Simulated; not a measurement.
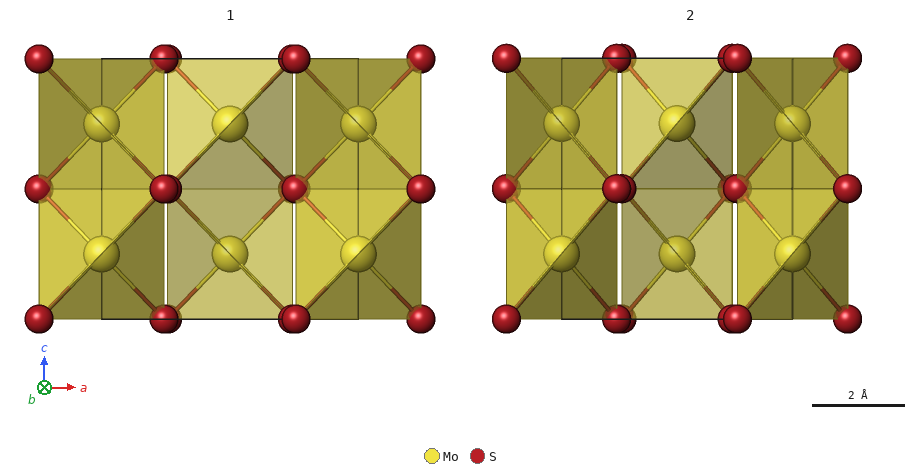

Two geometries of crystalline MoS2 (built on the SiS2-72 type type), drawn at one scale. One is the start of a relaxation, the other its converged end. Style: polyhedral. Shown: the conventional cell (2 times the calculation's cell), along the b axis. Lengths and directions refer to the drawn axes.

These are results of an electronic-structure code, DFT, r2SCAN+rVV10, plane waves, PAW, not measurements. Set-up: plane-wave cutoff 500 eV; k-point mesh 6 × 6 × 6; occupations fermi dirac; smearing width 0.03 eV; no spin polarisation; cell and atoms relaxed; force threshold 0.01 eV/Å; at most 120 steps.

Which one is relaxed?

Answer. Structure 2 is the relaxed one. Over 14 accepted moves (16 points after the start) the energy falls by 29.9 meV per cell of the calculation. Largest force component: 0.21 eV/Å at the start, 0.00011 eV/Å at the end. Pressure: 0.62 GPa at the start and 0.00 GPa at the end. The line search rejected the trial step at point 10 of the run, counted from 0. The SCF was repeated once at an unchanged geometry on a basis and grid sized afresh for the cell, which shifted the energy by 0.1 meV per cell of the calculation at most. The largest moves relative to the cell, 0.091 Å, are those of S atoms. Mo stays in place. The volume changes by −2.5 %, with a 5.596 → 5.031 Å (−10.1 %), b 9.909 → 10.723 Å (+8.2 %), c 5.667 → 5.680 Å (+0.2 %). Near-neighbour distances that change, for instance: Mo–S 2.262 → 2.270 Å, Mo–Mo 2.834 → 2.840 Å. Bond angles that change, for instance: S–Mo–S 120.5° → 110.0°, S–Mo–S 106.1° → 116.2°. The space group stays Ibam (No. 72).

The r2SCAN+rVV10 relaxation behind this (6 atoms in its input) took 5 min of wall time on 2 threads of AMD EPYC 7R13 (Zen 3), with a peak memory of 1.5 GiB. Command: `dft run input.yaml --threads 2 --pin off --max-ram 29491MiB --backend cpu --events-out ev --progress --plain --runs-dir out`. The host was shared with other jobs. The program was a development build.
